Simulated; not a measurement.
Scan of the response cutoff (empty bands raised with it).
System: ZrO2 (Fm-3m, 3 atoms in the cell).
Method: unnamed-code-dev, G0W0@PBE, full frequency by contour deformation, norm-conserving pseudopotentials; cutoff 1240 eV, 2×2×2 k-mesh.
Dashed lines or grey bands mark the tolerance: 0.05 eV.
Values: 180 eV, 280 eV, 350 eV and 444.7 eV.

### How do the results converge (to 0.05 eV)?

The quasiparticle gap is within 0.05 eV of the largest setting's value from 350 eV on. It is 4.15 eV at 180 eV, 4.25 eV at 280 eV and 4.33 eV at 444.7 eV. The last step still moves it by 0.04 eV in the same direction, so the limit lies further: extrapolating the last two points as the cutoff to the power −3/2 gives about 4.43 eV, so against that limit no setting shown is within the tolerance. On so coarse a k-mesh the values belong to these settings and aren't the crystal's converged gap. The potentials or cutoffs used are known to leave an error of their own, so the limit of this scan isn't the converged value for the crystal.

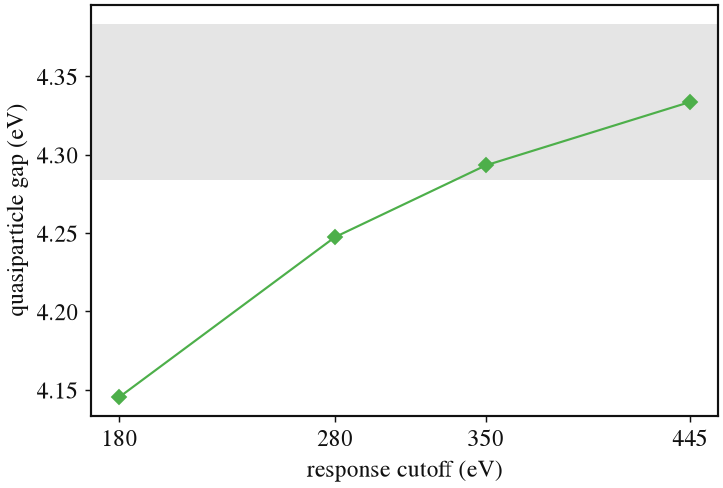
